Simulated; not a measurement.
# Band-structure calculation of KF

The run: band-structure calculation of KF (I4/mmm, 2 atoms in the cell). Method and program: DFT, r2SCAN, plane waves, PAW, no spin polarisation.

The structure was built on a prototype by a generator. The geometry comes from this level: r2SCAN (a point of a series of strains). It belongs to a series of runs on one base structure; here: biaxial_xy strain +2.2%.

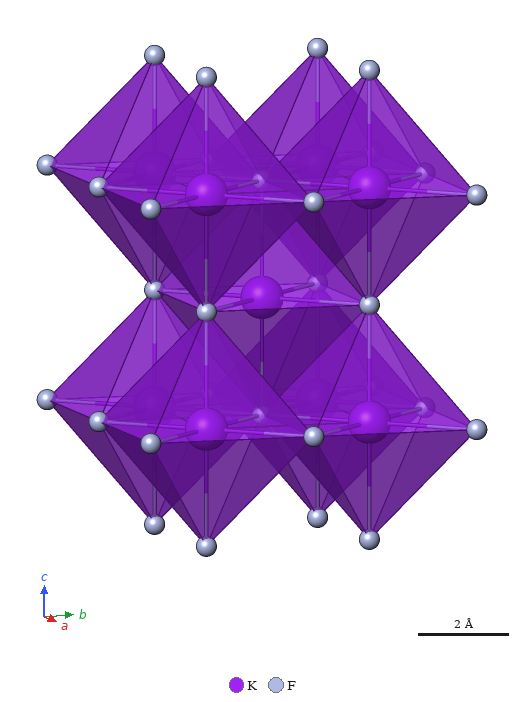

The input geometry (polyhedral view of the cell 2 times as large as that of the calculation, set on its symmetry axes, seen slightly off an axis; polyhedra are completed across the faces of the cell).

The input:
```yaml
crystal:
  lattice:
    - [0.0, 2.7169259199, 2.6589605792]
    - [2.7169259199, 0.0, 2.6589605792]
    - [2.7169259199, 2.7169259199, 0.0]
  atoms:
    - { symbol: K, position: [0.0, 0.0, 0.0] }
    - { symbol: F, position: [0.5, 0.5, 0.5] }
kpoints:
  mp_grid: { grid: [8, 8, 8] }
  band_path:
    path:
      - [0.0, 0.0, 0.0]
      - [0.5, 0.0, 0.5]
      - [0.625, 0.25, 0.625]
      - [0.375, 0.375, 0.75]
      - [0.5, 0.5, 0.5]
      - [0.5, 0.25, 0.75]
    npoints: 1
hamiltonian:
  xc: r2scan
scf:
  occupations: { method: fixed }
  n_extra_bands: 4
output:
  forces: true
  stress: true
  eigenvalues: true
  write_density: true
  write_potential: true
  elf: true
  volumetric_format: npy
```

Run as:
```bash
dft run input.yaml --threads 4 --pin off --max-ram 3686MiB --backend cpu --events-out ev --progress --plain --runs-dir out
```

What the program printed:
```
scf.n_extra_bands = 4 over 8 filled bands (N_el = 16.0): the run solves 12 bands
Engine: dft, aarch64-unknown-linux-gnu
Pseudopotentials: kind: paw
Pseudopotential: K, paw, valence charge 9, recommended cutoff 500 eV (meta_gga), K.paw
Pseudopotential: F, paw, valence charge 7, recommended cutoff 500 eV (meta_gga), F.paw
Functional definition: r2SCAN
  parameter k0 = 0.174
  parameter k1 = 0.065
  parameter a1 = 4.9479
  exchange = r2scan_x(k0 = k0, k1 = k1, a1 = a1)
  correlation = r2scan_c
Crystal: 2 atoms, lattice volume = 39.255 Å³
Basis set: ecut = 500 eV, 957 PW (Γ), exchange–correlation on 120×120×120 points (64 copies of the dense FFT grid, shifted against one another)
Bands: 12, of which v1, the nominal top of the filled ones, is band 8 counted from 1 (7 counted from 0)
Symmetry: 16 space group operations
Space group: I4/mmm (ITA 139), of the structure as read, at distance tolerance 3.4e-5 Å
k-points: 59 of 512
Non-local potential: K, projectors of the file, l = 0: 3, l = 1: 2, l = 2: 2
Non-local potential: F, projectors of the file, l = 0: 2, l = 1: 2, l = 2: 1
PAW form: soft (Blöchl's): semilocal exchange-correlation on the pseudo side does not see the compensation charge
PAW frozen core: K, regenerated for the run's functional (the file was generated under x = pbe(κ = 0.804, μ = 0.2195149727645171), c = pbe(β = 0.06672455060314922))
PAW frozen core: F, regenerated for the run's functional (the file was generated under x = pbe(κ = 0.804, μ = 0.2195149727645171), c = pbe(β = 0.06672455060314922))
PAW one-centre angular grid: K, 302 points (default); XC on 160 Gauss nodes
PAW one-centre angular grid: F, 302 points (default); XC on 160 Gauss nodes
Initial density: superposition of atomic densities (neutral atoms: chi_scale 0, normalization atom), corrected by the library's trained network
Initial wavefunctions: pseudopotential atomic-orbital guess
Functional: x = r2scan, c = r2scan; τ floored in thin density (d = 2e-4 eV/Å³)
SCF iter   1: F=—  HF=-2355.142728 eV  |F-HF|=—  |Δ(HF+E_count)|=         —  Δρ=7.36e-3  dr2=1.98e-2  dr2_τ=2.64e-2  ethr=1.77e-3  ⟨swp⟩=4.2  Hψ=3843  notcnv=0  defer=98
preconditioner: auto → none  [insulator: Δε(μ)=6.978 eV  Ē_g=18.689 eV  n_scr=12 (ndim 8)  ℏωp=22.2 eV  f_vac=0.140  ε∞_Penn≈2.4]
SCF iter   2: F=—  HF=-2355.183416 eV  |F-HF|=—  |Δ(HF+E_count)|=   4.07e-2  Δρ=5.31e-3  dr2=4.06e-3  dr2_τ=8.99e-4  ethr=1.24e-4  ⟨swp⟩=3.0  Hψ=1821  notcnv=0  defer=114
SCF iter   3: F=—  HF=-2355.182467 eV  |F-HF|=—  |Δ(HF+E_count)|=   9.49e-4  Δρ=1.50e-3  dr2=3.28e-4  dr2_τ=6.02e-5  ethr=2.54e-5  ⟨swp⟩=2.0  Hψ=1240  notcnv=0  defer=115
SCF iter   4: F=—  HF=-2355.182433 eV  |F-HF|=—  |Δ(HF+E_count)|=   3.37e-5  Δρ=2.11e-4  dr2=4.36e-6  dr2_τ=1.65e-6  ethr=2.05e-6  ⟨swp⟩=3.0  Hψ=1158  notcnv=0  defer=117
SCF iter   5: F=—  HF=-2355.182437 eV  |F-HF|=—  |Δ(HF+E_count)|=   4.20e-6  Δρ=3.94e-5  dr2=3.53e-7  dr2_τ=8.69e-8  ethr=2.72e-8  ⟨swp⟩=2.0  Hψ=1228  notcnv=0  defer=6
SCF iter   6: F=-2355.182438 eV  HF=-2355.182438 eV  |F-HF|=6.70e-9  |Δ(HF+E_count)|=   2.27e-7  Δρ=5.17e-6  dr2=4.84e-9  dr2_τ=1.35e-9  ethr=6.25e-10  ⟨swp⟩=8.9  Hψ=5473  notcnv=0
SCF 1 converged in 6 iterations: F = -2355.182438 eV  dr2 = 4.84e-9
  greatest PAW one-centre occupation: 0.989 electrons in one spin orbital (limit 2), on the K atom at site 0 (counted from 0), in its partial waves of l = 0
NSCF: frozen V_eff on 6 k-points
SCF converged after 6 iterations
Free energy (F): -2355.182438 eV
Harris-Foulkes:  -2355.182438 eV  (|F-HF|=6.70e-9)
Internal energy: -2355.182438 eV  (E = F + TS)
E sigma→0 (E₀):  -2355.182438 eV
Fermi energy:    0.745506 eV
--- Per-component energies (eV) ---
  E_band       = -142.506920
  E_kinetic    = 463.226516
  E_local      = -1127.374232  (includes V_loc(G=0)·N_el)
  E_nonlocal   = 85.186892
  E_hartree    = 407.567449
  E_xc         = -214.427054
  E_vxc        = -304.598285  (∫ρ·V_xc dr)
  E_paw        = -990.606329  (= ΣΔE_a)
  E_vpaw       = -94.144096  (= ΣTr[D̂ρ^β])
  E_aug_tail   = 0.001070  (compensation charges beyond the density's cutoff)
  E_vtau       = 20.061809  (kinetic-family band-sum trace: ∫τ·v_τ [+ j·A + Jᵃ·Aᵃ] dr)
  E_ewald      = -978.529173
  E_core_change = -0.227577  (= ΣΔE_core)
  E_smearing   = -0.000000  (= −TS)
  E_closure    = -0.000000  (closes the sum)
  Σ components = -2355.182438   (vs F -2355.182438, Δ=0.00e0)
--- Forces (eV/Å), atoms counted from 1 ---
  atom   1  K     -0.00000000     0.00000000     0.00000000
  atom   2  F      0.00000000     0.00000000     0.00000000
  max |Σ_I F_I| component: 2.45e-29 eV/Å
--- Stress (GPa, compression-positive) ---
       -1.692562       0.000000       0.000000
        0.000000      -1.692562       0.000000
        0.000000       0.000000      -0.589268
  P = ⅓ Tr σ = -1.3248 GPa (-13.248 kbar)
--- Band table (eV; the first three rows and the last of 59) ---
  k-point 0: bands = ["-26.3990", "-19.0516", "-8.9042", "-8.9042", "-8.8957", "0.7147", "0.7147", "0.7455", "7.4024", "12.0663", "12.0663", "12.1852"]
  k-point 1: bands = ["-26.3868", "-19.0622", "-8.9409", "-8.9108", "-8.9011", "0.5967", "0.6689", "0.6869", "7.8235", "11.8046", "12.2746", "12.3524"]
  k-point 2: bands = ["-26.3574", "-19.0882", "-9.0336", "-8.9265", "-8.9090", "0.3246", "0.5603", "0.5680", "8.8816", "11.3885", "12.7858", "12.8635"]
  k-point 58: bands = ["-26.2929", "-19.0703", "-9.4058", "-9.1090", "-9.1090", "0.5497", "0.6553", "0.6553", "9.4237", "11.8087", "13.0263", "15.0993"]
```

File bands.tsv:
```
# k_distance	band_0	band_1	band_2	band_3	band_4	band_5	band_6	band_7	band_8	band_9	band_10	band_11
# fermi_ev = 0.745506
# lock_threshold_ev = 1e-6
# [0, 0, 0] at k_distance = 0.000000
# [0.5, 0, 0.5] at k_distance = 1.156304
# [0.625, 0.25, 0.625] at k_distance = 1.569599
# [0.375, 0.375, 0.75] at k_distance = 2.280284
# [0.5, 0.5, 0.5] at k_distance = 2.998701
# [0.5, 0.25, 0.75] at k_distance = 3.825291
# levels_relative_to = fermi_ev
# free_energy_ev = -2355.182438
# largest_residual_norms_ev = 9.892e-4 1.104e-3 1.224e-3 1.428e-3 1.158e-3 1.088e-3 8.946e-4 8.835e-4 1.210e-3 1.323e-3 1.081e-3 1.809e-3
0.000000	-27.144461	-19.797081	-9.649738	-9.649738	-9.641221	-0.030776	-0.030776	0.000000	6.656891	11.320747	11.320747	11.439695
1.156304	-27.045231	-19.813037	-10.157318	-9.839117	-9.824122	-0.247800	-0.087472	-0.052789	8.766593	11.043617	12.085446	14.367648
1.569599	-27.043751	-19.834354	-10.068122	-9.853516	-9.773137	-0.334265	-0.228485	-0.199223	9.487996	11.121663	11.799833	14.252360
2.280284	-27.040125	-19.832690	-10.063799	-9.872922	-9.797315	-0.334886	-0.205300	-0.177218	9.387936	11.231228	11.818278	14.222329
2.998701	-27.060659	-19.870961	-9.908686	-9.693849	-9.665172	-0.752556	-0.338643	-0.334093	9.541595	10.999333	12.678725	12.811543
3.825291	-27.039551	-19.832254	-10.007393	-9.996976	-9.739793	-0.383319	-0.194488	-0.148325	10.138967	10.255145	11.969059	14.023048
```

File rho_z.tsv:
```
# z_ang	rho[e/angstrom^3]
# format = dft-planar-average/11
# lattice	0.000000000	2.716925920	2.658960579
# lattice	2.716925920	0.000000000	2.658960579
# lattice	2.716925920	2.716925920	0.000000000
# sites	2
# site	19	0.000000000	0.000000000	0.000000000
# site	9	2.716925920	2.716925920	2.658960579
0.000000	5.611795e-1
0.128077	5.508689e-1
0.256154	5.194478e-1
0.384231	4.672495e-1
0.512308	3.991973e-1
0.640386	3.257927e-1
0.768463	2.599674e-1
0.896540	2.132773e-1
1.024617	1.932613e-1
1.152694	2.046633e-1
1.280771	2.533088e-1
1.408848	3.429011e-1
1.536925	4.643311e-1
1.665003	5.909040e-1
1.793080	6.868144e-1
1.921157	7.225218e-1
2.049234	6.868144e-1
2.177311	5.909040e-1
2.305388	4.643311e-1
2.433465	3.429011e-1
2.561542	2.533088e-1
2.689619	2.046633e-1
2.817697	1.932613e-1
2.945774	2.132773e-1
3.073851	2.599674e-1
3.201928	3.257927e-1
3.330005	3.991973e-1
3.458082	4.672495e-1
3.586159	5.194478e-1
3.714236	5.508689e-1
```

File v_z.tsv:
```
# z_ang	v_es[eV]	v_tot[eV]
# format = dft-planar-average/11
# xc	r2scan
# density_cutoff_ev	2000
# datasets	K=:simpson_from_first_knot:soft:shift=0	F=:simpson_from_first_knot:soft:shift=0
# lattice	0.000000000	2.716925920	2.658960579
# lattice	2.716925920	0.000000000	2.658960579
# lattice	2.716925920	2.716925920	0.000000000
# sites	2
# site	19	0.000000000	0.000000000	0.000000000
# site	9	2.716925920	2.716925920	2.658960579
0.000000	-1.610193e0	-1.154224e1
0.128077	-1.451489e0	-1.130969e1
0.256154	-9.835308e-1	-1.064384e1
0.384231	-2.221620e-1	-9.590378e0
0.512308	7.885017e-1	-8.209758e0
0.640386	1.978627e0	-6.634436e0
0.768463	3.223303e0	-5.066244e0
0.896540	4.414004e0	-3.635248e0
1.024617	5.346599e0	-2.574922e0
1.152694	5.621545e0	-2.305212e0
1.280771	5.313746e0	-2.710602e0
1.408848	4.791034e0	-3.434730e0
1.536925	4.245799e0	-4.304011e0
1.665003	3.784492e0	-5.091647e0
1.793080	3.501865e0	-5.572741e0
1.921157	3.413921e0	-5.720139e0
2.049234	3.501865e0	-5.572741e0
2.177311	3.784492e0	-5.091647e0
2.305388	4.245799e0	-4.304011e0
2.433465	4.791034e0	-3.434730e0
2.561542	5.313746e0	-2.710602e0
2.689619	5.621545e0	-2.305212e0
2.817697	5.346599e0	-2.574922e0
2.945774	4.414004e0	-3.635248e0
3.073851	3.223303e0	-5.066244e0
3.201928	1.978627e0	-6.634436e0
3.330005	7.885017e-1	-8.209758e0
3.458082	-2.221620e-1	-9.590378e0
3.586159	-9.835308e-1	-1.064384e1
3.714236	-1.451489e0	-1.130969e1
```

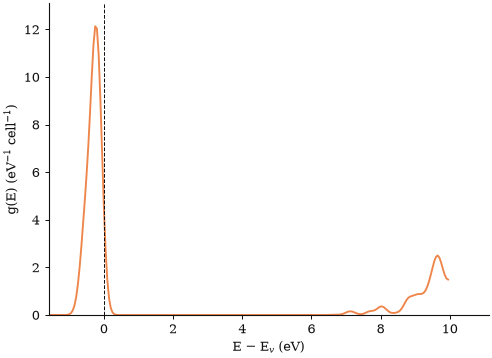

Density of states (the curve is built from the levels of the k mesh with Gaussians 0.3 eV wide, which also blur the band edges), with energies from the valence-band top. There is a gap of 6.66 eV on the k-point mesh. Small ripples come from the finite k-point mesh.

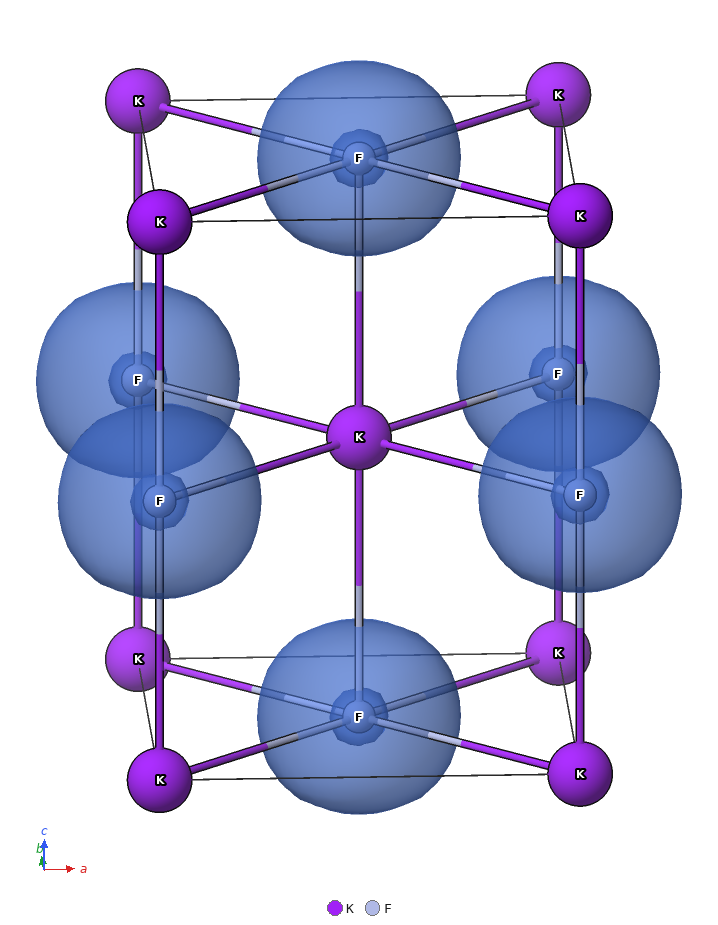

Isosurface of the electron localisation function at 0.65 (blue), seen at an oblique angle. Core shells and regions of very low density are left out. Sticks mark near contacts. The outline is the cell set on symmetry axes. K–F (2.72 Å): the ELF is about 0 at the midpoint, which marks a closed-shell, largely ionic contact. The plotted fields are those of the smooth pseudo-waves, so they aren't physical inside the PAW spheres.

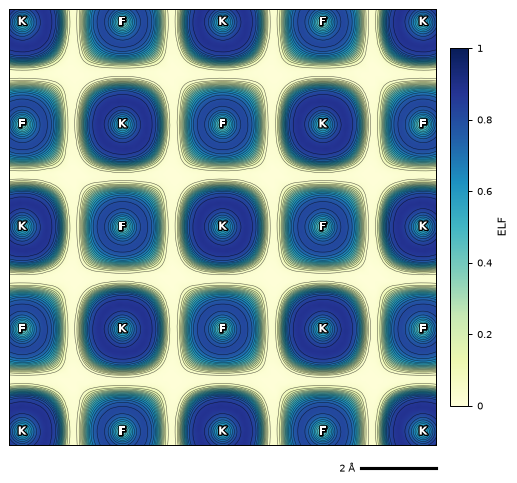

Electron localisation function on the (11̄0) plane of the conventional cell. The plane passes through K and F nuclei. The strong features right at K lie inside the PAW spheres (semicore, d or f shells) and say nothing about bonding.

Summary:

| quantity | value |
| --- | --- |
| outcome | converged |
| space group (tolerance 0.01 Å) | I4/mmm (139) |
| electrons treated | 16 |
| free energy | −2355.1824 eV |
| Fermi energy | 0.746 eV |
| gap on the k-point mesh | 6.66 eV |
| pressure | −1.32 GPa |
| largest force (length of the vector) | under 0.001 eV/Å |
| hardware | 4 threads of an Arm (aarch64) CPU, shared host |
| wall time | 2.5 s (CPU time 9 s) |
| peak memory | 0.43 GiB |
